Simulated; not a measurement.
System: zincblende AgCl, space group F-43m (No. 216), 2 atoms in the primitive cell, relaxed with r2SCAN; unstrained, cubic a = 5.987 Å. The cell is sheared in the xy plane (engineering strain), and the atoms are relaxed again with r2SCAN. Points keep the names of the unstrained cell; those that the strain makes unlike carry their directions on the cubic axes x, y, z. Computed with an electronic-structure code: PBE, built-in PAW set, no spin polarisation, no spin-orbit coupling, 8×8×8 k mesh, 420 eV cutoff.

At 0 % the lowest conduction levels at the points plotted lie 1.25 eV (Γ), 3.74 eV (L [1−1−1]/[1−11]) and 3.74 eV (L [11−1]/[111]) above the valence top at Γ.

> How does each level move from −4.18 % to +5.68 %?

Γ stays within 0.04 eV, L [1−1−1]/[1−11] falls by 0.15 eV and L [11−1]/[111] rises by 0.15 eV. Unstrained, the L points are equivalent. At +5.68 % the lowest conduction level is 3.63 eV at L [1−1−1]/[1−11] and 3.80 eV at L [11−1]/[111] above the valence top, a splitting of 0.17 eV, or 30 meV for each 1 % of strain on average. The lowest is the one at Γ, over the whole range, so among these points the gap stays direct.

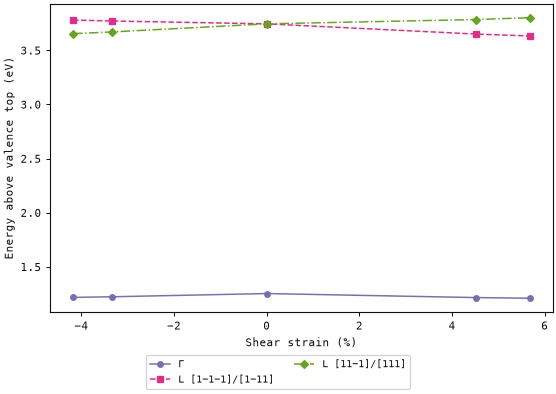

Lowest conduction level at each named k point, counted from the valence-band top at Γ.

```csv
strain,Γ (eV),L [1−1−1]/[1−11] (eV),L [11−1]/[111] (eV)
−4.18 %,1.22,3.78,3.65
−3.34 %,1.22,3.77,3.67
0 %,1.25,3.74,3.74
+4.51 %,1.21,3.65,3.78
+5.68 %,1.21,3.63,3.80
```

The strain splits the threefold valence top at Γ, and levels count from its highest part. LDA, GGA and most meta-GGA functionals understate gaps. The usual form of AgCl is rocksalt.

Run times: 5 timed runs behind this (PBE single point; inputs of 2 atoms) took 1.2 to 7.1 s of wall time each (median 3.9 s), on 2 to 4 threads (processor not recorded). Launch command of the longest: `dft run input.yaml --threads 4 --pin off --max-ram 3686MiB --backend cpu --events-out ev --progress --plain --runs-dir out`. The program was a development build.
